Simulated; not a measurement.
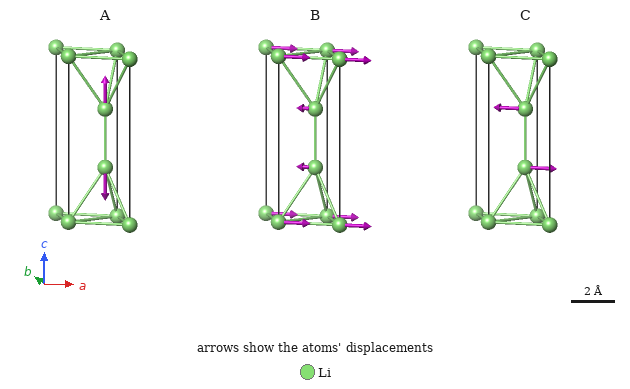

Three optical modes of solid Li (a generated structure) at the zone centre, in no order (one member of each degenerate set). The purple arrows give the relative displacements of the atoms. A ball-and-stick model of the cell of the calculation, seen slightly off an axis.

Computed with DFT PBE, scalar-relativistic, plane waves, PAW. Settings: plane-wave cutoff 420 eV; k-point mesh 18 × 18 × 6; occupations fermi dirac; smearing width 0.15 eV; no spin polarisation.

The frequencies depend somewhat on the k-mesh and the smearing.

Order them from the lowest to the highest frequency (imaginary ones first).

Answer. C (69i cm⁻¹), B (102 cm⁻¹), A (281 cm⁻¹). C, E″: The Li (1a) atoms stay at rest; all motion is along a; atoms of one kind move against one another, with no net shift of their sublattice. B, E′: The Li (1a) sublattice moves against the Li (2i) sublattice, along a. A, A₁′: The Li (1a) atoms stay at rest; all motion is along c; atoms of one kind move against one another, with no net shift of their sublattice. The crystal is metallic in this run.

The PBE phonon run behind this took 5.1 min on one thread of Arm Neoverse V2, with a peak memory of 1.3 GiB. The command was `dft run input.yaml --threads 1 --pin off --max-ram 3072MiB --backend cpu --events-out ev --progress --plain --runs-dir out`. The host was shared, and the program was a development build.
